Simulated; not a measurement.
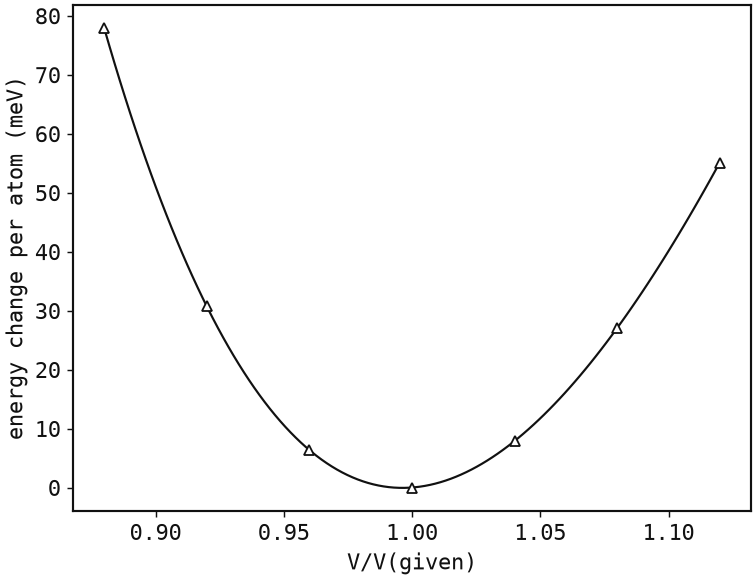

The plot gives the computed energy change per atom against V/V(given) for Te, space group P6_3/mmc (No. 194).

Starting cell:
```yaml
crystal:
  lattice:
    - [4.13549, 0.00000, 0.00000]
    - [-2.06774, 3.58144, 0.00000]
    - [0.00000, 0.00000, 4.40655]
  atoms:
    - { symbol: Te, position: [0.33333, 0.66667, 0.25000] }
    - { symbol: Te, position: [0.66667, 0.33333, 0.75000] }
```

How it was computed, with an electronic-structure code: plane-wave DFT, scalar-relativistic PAW made under PBE with cores redone for the functional, no dispersion; the given relaxed cell is scaled uniformly, energy at zero smearing counts from the unscaled cell, pressure at the given Fermi-Dirac smearing is positive in compression. Level: RPBE, no spin polarisation.

wave cutoff 420 eV; smearing width 0.1 eV; k mesh 10×10×8.

V(given) is 32.63 Å³/atom.

From this curve and the settings, what does the calculation give for the pressure at the same points?

The pressure falls from 7.43 GPa at V/V(given) 0.88 to −3.81 GPa at 1.12, and changes sign near 1.00.

```tsv
V/V(given)	pressure (GPa)
0.88	7.43
0.92	4.32
0.96	1.85
1.00	-0.11
1.04	-1.65
1.08	-2.86
1.12	-3.81
```

Run times: 7 timed runs behind this (RPBE equation of state; inputs of 2 atoms) took 2.4 to 3 s of wall time each (median 2.8 s), on 2 threads of Arm Neoverse V1. Launch command: `dft run input.yaml --threads 2 --pin off --max-ram 5120MiB --backend cpu --events-out ev --progress --plain --runs-dir out`. The hosts were shared, and the program was a development build.
